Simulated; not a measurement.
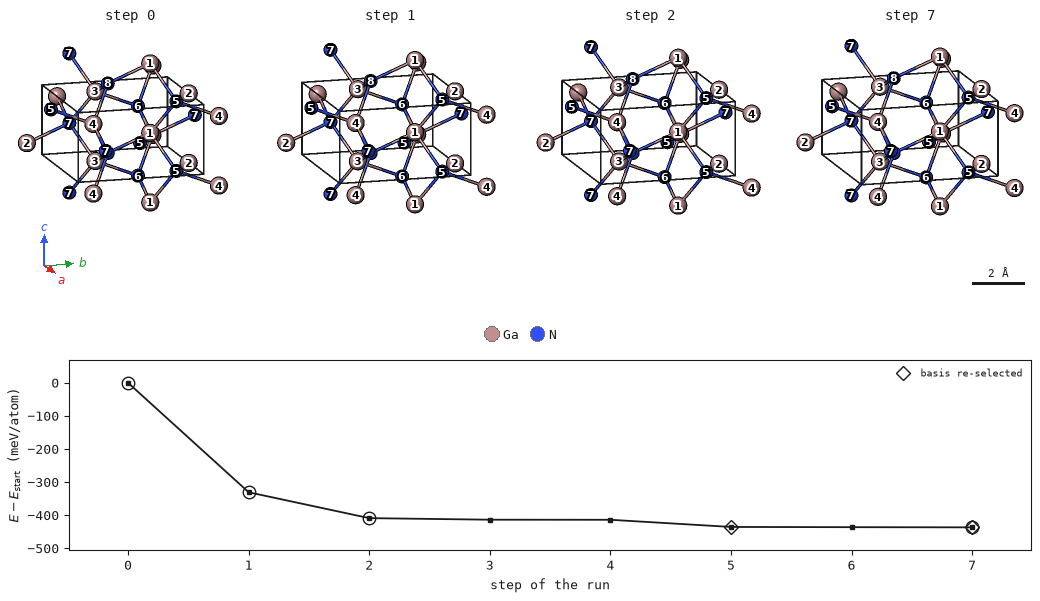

Frames of a relaxation of crystalline GaN (a generated structure, set up in P4_12_12) (coarse preliminary run), marked on the history of the run. Style: ball-and-stick. Shown: the cell of the calculation, slightly off an axis.

Method: DFT PBE, scalar-relativistic, plane waves, PAW.

Input
```yaml
crystal:
  lattice:
    - [5.11566326, 0.0, 0.0]
    - [0.0, 5.11566326, 0.0]
    - [0.0, 0.0, 2.79270584]
  atoms:
    - { symbol: Ga, position: [0.66924326, 0.66924326, 0.5] }
    - { symbol: Ga, position: [0.16924326, 0.83075674, 0.25] }
    - { symbol: Ga, position: [0.33075674, 0.33075674, 0.0] }
    - { symbol: Ga, position: [0.83075674, 0.16924326, 0.75] }
    - { symbol: "N", position: [0.83075674, 0.83075674, 0.0] }
    - { symbol: "N", position: [0.33075674, 0.66924326, 0.75] }
    - { symbol: "N", position: [0.16924326, 0.16924326, 0.5] }
    - { symbol: "N", position: [0.66924326, 0.33075674, 0.25] }
basis:
  ecutwfc: 420
kpoints:
  mp_grid: { grid: [4, 4, 6] }
hamiltonian:
  xc: pbe
scf:
  occupations: { method: gaussian, width: 0.1 }
  lower_state_search: "off"
output:
  forces: true
  stress: true
  eigenvalues: true
relax:
  adjacent_minimum: "off"
  f_tol: 0.04
  max_steps: 70
  cell: { stress_tol: 0.4 }
```

Launched with:
```bash
dft run input.yaml --threads 1 --pin off --max-ram 2560MiB --backend cpu --events-out ev --progress --plain --runs-dir out
```

**Describe the path.**

The energy falls by 436 meV per atom in 5 accepted moves (7 points after the start). Largest force component: 0.23 eV/Å at the start, 0.0053 eV/Å at the end. Pressure: 69.28 GPa at the start and 0.26 GPa at the end. The SCF was repeated twice at an unchanged geometry on a basis and grid sized afresh for the cell, which shifted the energy by 21.6 meV per atom at most. The largest moves relative to the cell, 0.014 Å, are those of N5, N6, N7 and N8. N7 goes along [−1 −1 0]. Largest moves by element: N 0.014 Å, Ga 0.007 Å. The volume changes by +27.4 %, with a = b 5.116 → 5.566 Å (+8.8 %), c 2.793 → 3.005 Å (+7.6 %). Near-neighbour distances that change, for instance: Ga1–N6 1.867 → 2.023 Å, Ga1–N5 1.821 → 1.973 Å. The space group stays P4_12_12 (No. 92). Cost: 81 s on 1 thread of Arm Neoverse V1 (shared host), peak memory 0.36 GiB. Energy changes below include the shifts from bases selected anew. From step 0 to 1: volume +12.9 %, energy −330 meV per atom. From step 1 to 2: volume +8.2 %, energy −78.1 meV per atom. From step 2 to 7: volume +4.2 %, energy −27.8 meV per atom.

| step | E − E(0), meV/atom | largest force component, eV/Å | pressure, GPa | volume, Å³/atom | note |
| --- | --- | --- | --- | --- | --- |
| 0 | 0.00 | 0.2347 | 69.28 | 9.136 |  |
| 1 | -330.43 | 0.1561 | 25.69 | 10.318 |  |
| 2 | -408.53 | 0.0353 | 5.92 | 11.165 |  |
| 3 | -413.26 | 0.0210 | -0.69 | 11.532 |  |
| 4 | -413.51 | 0.0026 | 0.00 | 11.491 |  |
| 5 | -435.14 | 0.0028 | 2.37 | 11.491 | same geometry, new basis |
| 6 | -435.84 | 0.0053 | 0.25 | 11.636 |  |
| 7 | -436.36 | 0.0053 | 0.26 | 11.636 | same geometry, new basis |
